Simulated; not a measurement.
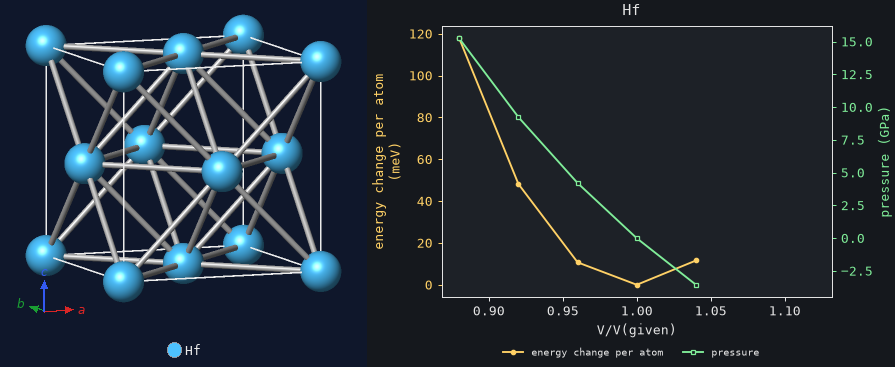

The picture above shows the energy change per atom and pressure against V/V(given) for Hf, space group Fm-3m (No. 225). The conventional cell is drawn beside the plot.

Structure:
```cif
data_structure
_symmetry_space_group_name_H-M 'P 1'
_symmetry_Int_Tables_number 1
_cell_length_a 3.2035
_cell_length_b 3.2035
_cell_length_c 3.2035
_cell_angle_alpha 60.000
_cell_angle_beta 60.000
_cell_angle_gamma 60.000
_cell_volume 23.25
loop_
_atom_site_label
_atom_site_type_symbol
_atom_site_fract_x
_atom_site_fract_y
_atom_site_fract_z
_atom_site_occupancy
Hf1 Hf 0.00000 0.00000 0.00000 1
```

Method: plane-wave DFT, scalar-relativistic PAW made under PBE with cores redone for the functional, no dispersion; the given relaxed cell is scaled uniformly, energy at zero smearing counts from the unscaled cell, pressure at the given Fermi-Dirac smearing is positive in compression. Level: RPBE, no spin polarisation.

- wave cutoff: 420 eV
- smearing width: 0.1 eV
- k mesh: 13×13×13

V(given) is 23.25 Å³/atom.

The points at V/V(given) 1.08 and 1.12 are left out of the plot. What values does the calculation give there?

```json
{"V/V(given)": "1.08", "energy change per atom (meV)": "42", "pressure (GPa)": "-6.56"}
{"V/V(given)": "1.12", "energy change per atom (meV)": "88", "pressure (GPa)": "-9.10"}
```

Cost: 7 timed runs behind this (RPBE equation of state) needed 1.4 to 2.2 s of wall time each (median 1.7 s), on 2 threads of Arm Neoverse V1. The hosts were shared, so the times are rough. The program was a development build.
